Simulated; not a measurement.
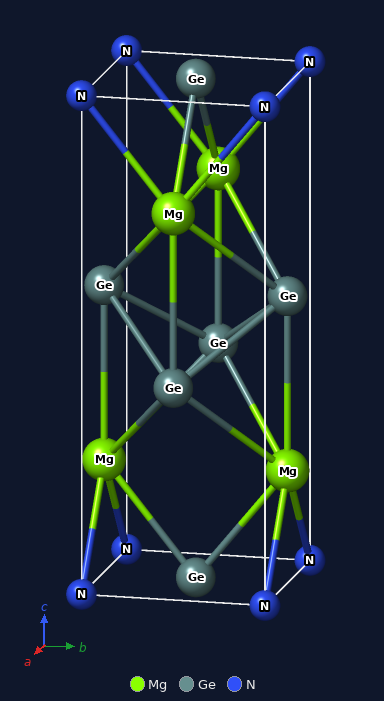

Ball-and-stick drawing of the structure, looking slightly off an axis. The parallelepiped is the conventional unit cell. Cell: a = 3.34 Å, b = 3.34 Å, c = 9.09 Å, α = 90.00°, β = 90.00°, γ = 90.00°.

The cell started as a structure type filled with these elements by a generator (whether the compound takes this form wasn't checked). Earlier steps of the study may have refined or changed the cell and positions. It was the input of a calculation with the program.

Question: Give a description of the structure.

Answer: Formula: Mg2Ge3N. The space group is P-4m2 (No. 115); the lattice is primitive tetragonal. With Z = 1, the cell contains 2 Mg, 3 Ge, 1 N. Counting contacts within bonding distance, the coordination numbers are Mg 9, Ge 4 to 9 (mean 7.3) and N 4.

Level of theory: DFT PBE, scalar-relativistic, plane waves, PAW. Settings were an energy cutoff of 420 eV, the zone sampled with 12×12×4 points, Gaussian smearing of 0.1 eV, no spin polarisation.

Question: What is the band gap, if any?

Answer: No gap: in this calculation bands cross the Fermi level.

Question: What charge does Bader's analysis assign to each element?

Answer: Mg +1.52 e; Ge -0.73 to -0.12 e; N -1.47 e.

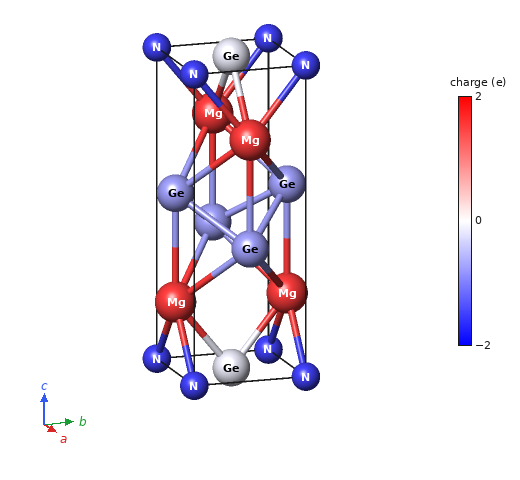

The atoms coloured by those charges. The run's cell of 6 atoms is drawn.

Question: Can this geometry be taken as optimised?

Answer: Yes. All forces vanish to within 0.01 eV/Å. The pressure is 0.0 GPa, close to zero.

Timing: the PBE single point behind this (6 atoms in its input) needed 4.2 min of wall time on one thread of Intel Xeon at 2.5 GHz (Skylake/Cascade Lake), with a peak memory of 0.69 GiB. Launch command: `dft run input.yaml --threads 1 --pin off --max-ram 2560MiB --backend cpu --events-out ev --progress --plain --runs-dir out`. The host was shared, and the program was a development build.
